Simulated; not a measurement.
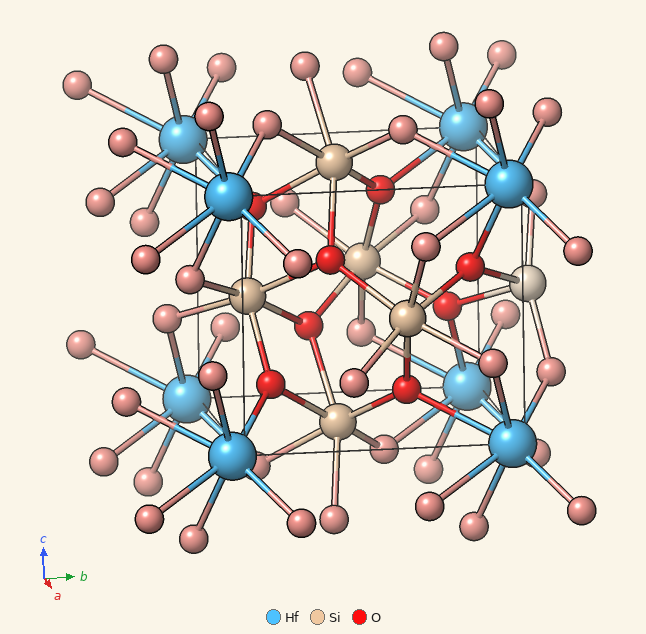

Ball-and-stick drawing of the structure, looking slightly off an axis. The edges of the conventional unit cell are marked. The bonded neighbours beyond the faces are included, in fainter colours.

HfSi3O8, space group P2 (No. 3), a = 4.367 Å, b = 5.097 Å, c = 4.703 Å, α = 90.00°, β = 94.32°, γ = 90.00°. It goes back to a structure type filled with these elements by a generator (whether the compound takes this form wasn't checked). Earlier steps of the study may have refined or changed the cell and positions. The program was used for an electronic-structure calculation on it.

This one geometry was computed with an electronic-structure code (DFT, plane waves, PAW) at five levels of theory: PBE with spin-orbit coupling, PBE, PBE0, r2SCAN and HSE06. It was relaxed beforehand with r2SCAN.

Which level gives the highest pressure at this volume, and what does that say about its equilibrium volume?

Answer. Highest: PBE with spin-orbit coupling (8.2 GPa) and PBE (8.4 GPa), which points to the largest equilibrium volume. Lowest, with the smallest volume: PBE0 (-1.3 GPa) and HSE06 (-1.3 GPa). Levels within 0.5 GPa of each other can't be told apart.

How does the band gap change with the level of theory?

Answer. PBE with spin-orbit coupling: a gap of 4.73 eV, indirect; PBE: a gap of 4.85 eV, indirect; r2SCAN: a gap of 5.42 eV, indirect; HSE06: a gap of 6.61 eV, indirect; PBE0: a gap of 7.38 eV, indirect.

Collect the results in a table.

Answer.
| level | cutoff (eV) | k-mesh of the run's cell | gap (eV) | pressure (GPa) |
| --- | --- | --- | --- | --- |
| PBE with spin-orbit coupling | 420 | 6×6×6 | 4.73 | 8.2 |
| PBE | 420 | 6×6×6 | 4.85 | 8.4 |
| PBE0 | 420 | 4×4×4 | 7.38 | -1.3 |
| r2SCAN | 500 | 6×6×6 | 5.42 | 0.0 |
| HSE06 | 420 | 4×4×4 | 6.61 | -1.3 |

Gaps are taken on the k-mesh, the band path or extra points of each run.

Timing: 5 timed runs behind this (inputs of 12 atoms) took 30 s to 3.9 min of wall time each (median 96 s), on one NVIDIA H100 GPU, with 2 threads of AMD EPYC 7R13 (Zen 3). For example: PBE band structure, 30 s; r2SCAN single point, 51 s; PBE0 single point, 96 s; HSE06 single point, 3.9 min. Each time covers all that its run computed. The hosts were shared, so the times are rough. The program was a development build.
